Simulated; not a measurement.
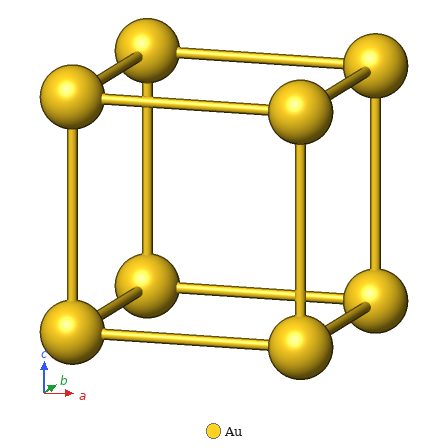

System: Au, space group Pm-3m (No. 221). The picture shows the conventional cell.

Starting cell:
```
CELL_PARAMETERS angstrom
2.76992 0.00000 0.00000
0.00000 2.76992 0.00000
0.00000 0.00000 2.76992
ATOMIC_POSITIONS crystal
Au 0.00000 0.00000 0.00000
```

One of the inputs:
```
crystal:
  lattice:
    - [2.7324843557, 0.0, 0.0]
    - [0.0, 2.7324843557, 0.0]
    - [0.0, 0.0, 2.7324843557]
  atoms:
    - { symbol: Au, position: [0.0, 0.0, 0.0] }
hamiltonian:
  xc: revpbe
  pseudopotentials:
    kind: paw
    paw:
      Au: "pseudopotentials/Au.paw"
basis:
  ecutwfc: 420
  fft_grid_basis: typed
kpoints:
  mp_grid: { grid: [13, 13, 13], shift: [0, 0, 0] }
magnetization:
  spin_polarized: false
scf:
  occupations: { method: fermi_dirac, width: 0.1 }
  lower_state_search: "off"
output:
  stress: true
```

Method: plane-wave DFT, scalar-relativistic PAW made under PBE with cores redone for the functional, no dispersion; the given relaxed cell is scaled uniformly, energy at zero smearing counts from the unscaled cell, pressure at the given Fermi-Dirac smearing is positive in compression. Level: revPBE, no spin polarisation.

wave cutoff 420 eV; smearing width 0.1 eV; k mesh 13×13×13.

V(given) is 21.25 Å³/atom.

Predict the energy change per atom and pressure against V/V(given). The V/V(given) takes the values 0.88, 0.92, 0.96, 1.00, 1.04, 1.08, 1.12.

A third-order Birch–Murnaghan fit gives V0 = 21.26 Å³/atom, B0 = 94.6 GPa and B′ = 5.8. The energy change per atom is 121 meV at V/V(given) 0.88 and 70 meV at 1.12; the lowest computed point is at V/V(given) 1.00 (0 meV). The pressure falls from 17.39 GPa at V/V(given) 0.88 to −7.63 GPa at 1.12, and changes sign near 1.00.

| V/V(given) | energy change per atom (meV) | pressure (GPa) |
| --- | --- | --- |
| 0.88 | 121 | 17.39 |
| 0.92 | 49 | 9.99 |
| 0.96 | 11 | 4.33 |
| 1.00 | 0 | −0.01 |
| 1.04 | 9 | −3.31 |
| 1.08 | 34 | −5.79 |
| 1.12 | 70 | −7.63 |

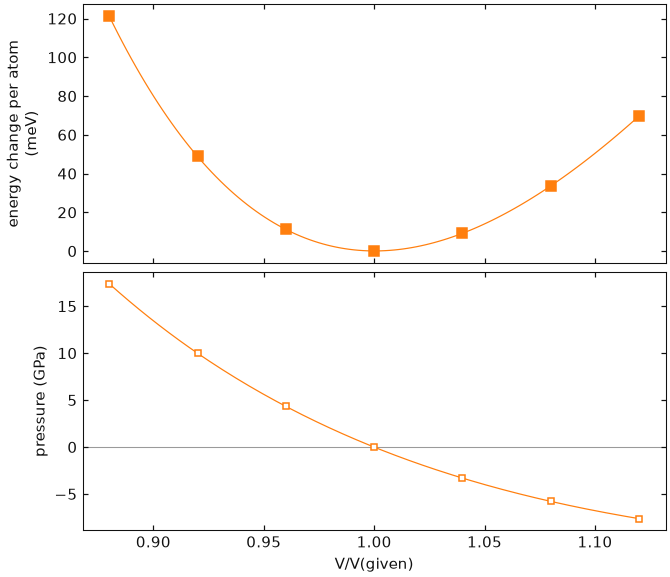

Cost: 7 timed runs behind this (revPBE equation of state) needed 0.7 to 1 s of wall time each (median 0.72 s), on 2 threads of Arm Neoverse V2. The hosts were shared with other jobs. The program was a development build.
